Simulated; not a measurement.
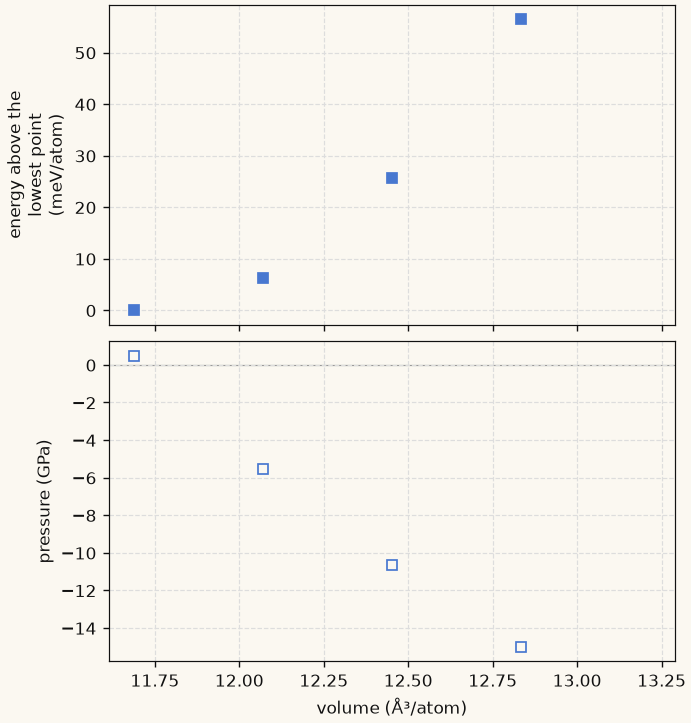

The picture above shows the energy above the lowest point and pressure against volume for MnAl, space group Pm-3m (No. 221) (one of a set of cubic test structures, which need not be the stable phase).

Method: equation of state of a cubic crystal from periodic Kohn-Sham density functional theory without spin, third-order Birch-Murnaghan fit to the free energies; pressure corrected for the finite basis (development build). Level: HSE06.

structure type CsCl; atoms in cell 2; space group number 221; lattice centring simple cubic; k mesh 4×4×4; occupation method Fermi–Dirac; occupation width 0.1 eV; wave cutoff 900 eV; datasets hand-made PAW; density tolerance 1e-10 eV; bands 17; density cutoff ratio 4; search for lower states default; exchange singularity regularized.

The point at volume 13.21 Å³/atom is left out of the plot. What does the calculation give there?

| volume (Å³/atom) | energy above the lowest point (meV/atom) | pressure (GPa) |
| --- | --- | --- |
| 13.21 | 96.6 | −18.6 |

Caveats: coarse k-mesh, values are not converged in k; cubic model structure, not the ambient form; no spin polarisation, a magnetic state may lie lower.
